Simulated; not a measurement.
# ZrSi₃O₈: what the fields show

```cif
data_structure
_symmetry_space_group_name_H-M 'P 1'
_symmetry_Int_Tables_number 1
_cell_length_a 9.6775
_cell_length_b 3.6221
_cell_length_c 7.2614
_cell_angle_alpha 90.000
_cell_angle_beta 110.410
_cell_angle_gamma 90.000
_cell_volume 238.55
loop_
_atom_site_label
_atom_site_type_symbol
_atom_site_fract_x
_atom_site_fract_y
_atom_site_fract_z
_atom_site_occupancy
Zr1 Zr 0.50756 0.50000 0.99210 1
Zr2 Zr 0.00756 0.00000 0.99210 1
Si1 Si 0.73344 0.00000 0.61574 1
Si2 Si 0.23344 0.50000 0.61574 1
O1 O 0.53696 0.00000 0.51904 1
O2 O 0.03696 0.50000 0.51904 1
O3 O 0.77628 0.00000 0.88427 1
O4 O 0.27628 0.50000 0.88427 1
O5 O 0.93464 0.00000 0.69787 1
O6 O 0.43464 0.50000 0.69787 1
O7 O 0.68896 0.50000 0.59528 1
O8 O 0.18896 0.00000 0.59528 1
Si3 Si 0.98887 0.00000 0.49396 1
Si4 Si 0.48887 0.50000 0.49396 1
Si5 Si 0.76625 0.00000 0.14150 1
Si6 Si 0.26625 0.50000 0.14150 1
O9 O 0.58033 0.00000 0.05403 1
O10 O 0.08033 0.50000 0.05403 1
O11 O 0.78646 0.00000 0.39410 1
O12 O 0.28646 0.50000 0.39410 1
O13 O 0.95554 0.00000 0.24261 1
O14 O 0.45554 0.50000 0.24261 1
O15 O 0.74471 0.50000 0.11952 1
O16 O 0.24471 0.00000 0.11952 1
```

Space group Cm; a cell that goes back to a database of computed crystals (as listed there, or changed since), not necessarily the ambient phase; started from the anatase host prototype, which need not be the ambient phase.

Method: DFT, HSE06, plane waves, PAW.

Core electrons are frozen (PAW), and the valence fields are smoothed inside the atomic spheres.

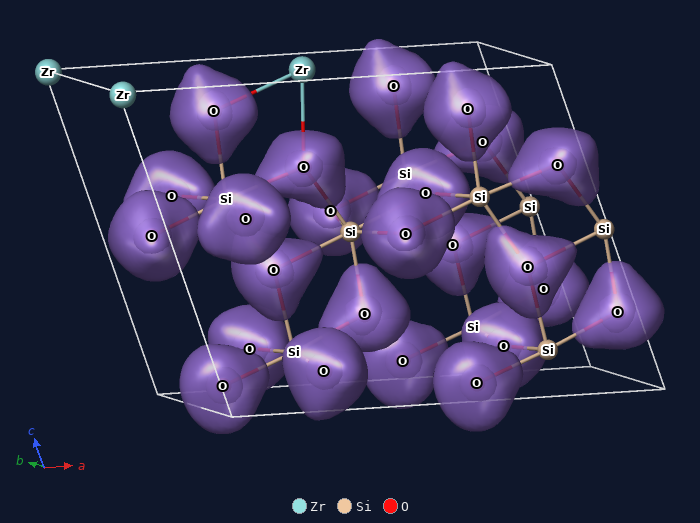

Figure 1. Isosurface of the ELF at 0.7 (purple), seen at an oblique angle. Only the valence region is drawn (cores and ρ < 0.01 e/Å³ removed). Sticks mark near contacts.

Describe the localisation domains.

Answer. The ELF exceeds this value in 16 regions on O in which the atom's valence shell and bonds are merged, counted in one cell of 24 atoms. Regions shared between cells count once.


Si–O (1.69 Å): the ELF peaks at about 0.85 between the atoms. Zr–O (1.94 Å): the ELF peaks at about 0.85 in the valence shell of O, 0.6 Å from its nucleus, and drops to about 0.25 between the two atoms (no localised pair shows between them).

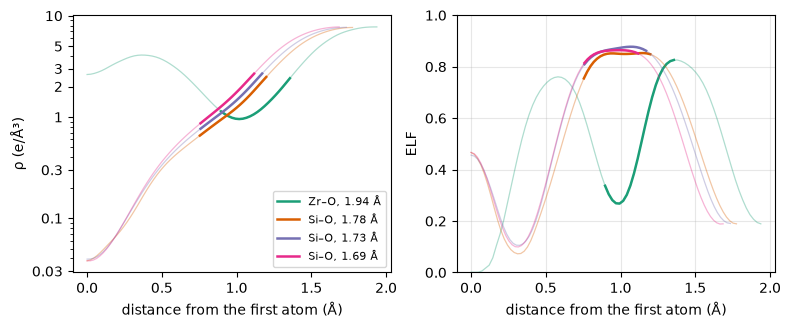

Figure 2. Valence pseudo-density and electron localisation function along straight lines between neighbouring atoms. Thin, pale parts lie inside the atomic spheres.

Compare the contacts.

Answer. Zr–O (1.94 Å): ρ is about 0.98 e/Å³ halfway; the ELF peaks at about 0.85 in the valence shell of O, 0.6 Å from its nucleus, and drops to about 0.25 between the two atoms: no shared electron pair shows on this line.
Si–O (1.78 Å): the density is about 0.92 e/Å³ at the midpoint; the ELF peaks at about 0.85 between the atoms.
Si–O (1.73 Å): ρ is about 1 e/Å³ halfway; the ELF peaks at about 0.90 between the atoms.
Si–O (1.69 Å): the density is about 1.1 e/Å³ at the midpoint; the ELF peaks at about 0.85 between the atoms.

Metal or insulator at this level of theory?

Answer. It is gapped, with a Kohn–Sham gap of 5.7 eV at the computed k-points (the band edges may lie off the mesh, which would make the gap smaller).

Timing: the HSE06 single point behind this (12 atoms in its input) took 61 s of wall time on one NVIDIA H100 GPU, with 2 threads of AMD EPYC 7R13 (Zen 3). The machine was shared, so the time is rough. The program was a development build.
